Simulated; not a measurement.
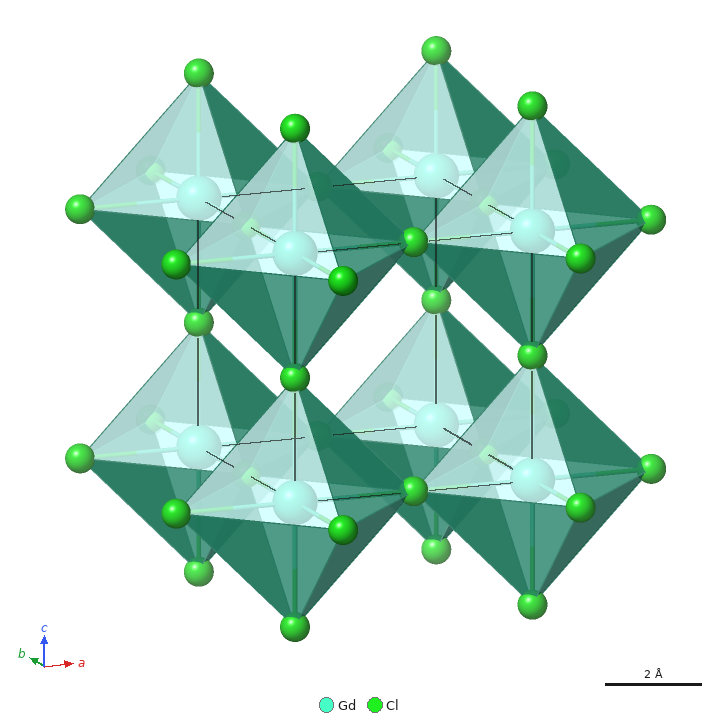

Drawn in the polyhedral manner and seen slightly off an axis. Thin lines show the conventional unit cell, with boundary atoms drawn in all their periodic places. Some atoms of the next cells are drawn as well.

GdCl3, ReO₃ type, space group Pm-3m (No. 221), a = 5.365 Å, b = 5.365 Å, c = 5.365 Å, α = 90.00°, β = 90.00°, γ = 90.00°. Provenance: a structure type filled with these elements by a generator (whether the compound takes this form wasn't checked). Earlier steps of the study, as a rule a relaxation of our own, may have changed the cell and positions, so they can lie some per cent off the listed ones. A calculation with the program used it as input.

This one geometry was computed with an electronic-structure code (DFT, plane waves, PAW) at five levels of theory: PBE+U with spin-orbit coupling (U_eff = 6.00 eV on Gd f), PBE+U (U_eff = 6.00 eV on Gd f), PBE+U (U_eff = 2.00 eV on Gd f), HSE06 and PBE+U (U_eff = 3.00 eV on Gd f).

### How does the band gap change with the level of theory?

PBE+U (U_eff = 2.00 eV on Gd f): a gap of 3.09 eV on the k-mesh; PBE+U (U_eff = 3.00 eV on Gd f): a gap of 3.48 eV on the k-mesh; PBE+U with spin-orbit coupling (U_eff = 6.00 eV on Gd f): a gap of 3.72 eV on the k-mesh; PBE+U (U_eff = 6.00 eV on Gd f): a gap of 3.80 eV, indirect; HSE06: a gap of 5.19 eV on the k-mesh.

### Collect the results in a table.

| level | cutoff (eV) | k-mesh of the run's cell | gap (eV) | pressure (GPa) | absolute moment (μB/atom) |
| --- | --- | --- | --- | --- | --- |
| PBE+U with spin-orbit coupling (U_eff = 6.00 eV on Gd f) | 420 | 4×4×4 | 3.72 | 0.0 | 1.77 |
| PBE+U (U_eff = 6.00 eV on Gd f) | 420 | 4×4×4 | 3.80 | 0.0 | 1.78 |
| PBE+U (U_eff = 2.00 eV on Gd f) | 420 | 4×4×4 | 3.09 | -0.1 | 1.76 |
| HSE06 | 420 | 4×4×4 | 5.19 | -0.4 | 1.77 |
| PBE+U (U_eff = 3.00 eV on Gd f) | 420 | 4×4×4 | 3.48 | -0.1 | 1.77 |

Gaps are taken on the k-mesh, the band path or extra points of each run.

Run times: 5 timed runs behind this (inputs of 4 atoms) took 4 to 82 s of wall time each (median 19 s), on 2 threads of Arm Neoverse V2. Among them: PBE+U single point (2 runs), 4 to 4.1 s each; PBE+U single point with spin-orbit coupling, 19 s; HSE06 single point, 82 s. Launch command: `dft run input.yaml --threads 2 --pin off --max-ram 2662MiB --backend cpu --events-out ev --progress --plain --runs-dir out`. Each time covers all that its run computed. The hosts were shared, and the program was a development build.
